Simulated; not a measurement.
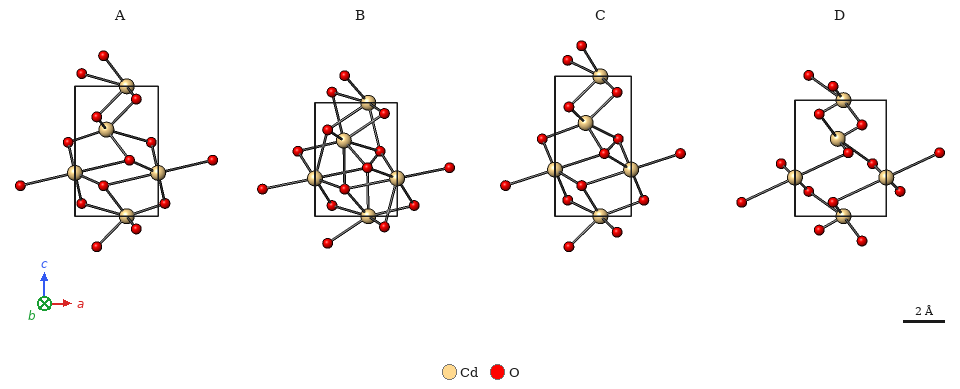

4 geometries from one relaxation of solid CdO$_{2}$ (built on the quartz_154 type) (coarse preliminary run), in shuffled order. Style: ball-and-stick. Shown: the cell of the calculation, along the b axis.

Case: quartz type (P3_221, No. 154).

These are results of DFT PBE, scalar-relativistic, plane waves, PAW, not measurements. Set-up: plane-wave cutoff 420 eV; k-point mesh 6 × 6 × 4; occupations gaussian; smearing width 0.1 eV; no spin polarisation; cell and atoms relaxed; force threshold 0.04 eV/Å; at most 70 steps.

Order the frames from highest to lowest energy.

Answer. D, A, C, B. They are steps 0, 5, 10, 21, at +7480 meV per atom, +661 meV per atom, +82.4 meV per atom relative to the last. The largest moves relative to the cell, 0.80 Å, are those of O atoms. Largest moves by element: O 0.80 Å, Cd 0.55 Å. Cell: a = b 5.185 → 4.664 Å (−10.1 %), c 5.704 → 5.575 Å (−2.3 %). Volume −20.9 %. Near-neighbour distances that change, for instance: Cd–O 1.377 → 2.409 Å, Cd–O 3.476 → 2.484 Å, O–O 2.448 → 1.484 Å, Cd–O 3.089 → 2.349 Å. New near contacts form: Cd–O (3.09 → 2.35 Å), Cd–O (3.48 → 2.48 Å). Bond angles that change, for instance: O–Cd–O 88.7° → 81.6°. The space group stays P3_221 (No. 154). After 18 accepted moves (21 points after the start) the energy has fallen by 7480 meV per atom. The largest force component goes from 70 to 0.015 eV/Å. The pressure goes from 175.58 to 0.03 GPa. The line search rejected the trial step at point 17 of the run, counted from 0. The SCF was repeated twice at an unchanged geometry on a basis and grid sized afresh for the cell, which shifted the energy by 4.7 meV per atom at most.

Run time: the PBE cell relaxation behind this (9 atoms in its input) took 16 min on one thread (processor not recorded). Command: `dft run input.yaml --threads 1 --pin off --max-ram 2560MiB --backend cpu --events-out ev --progress --plain --runs-dir out`. The program was a development build.
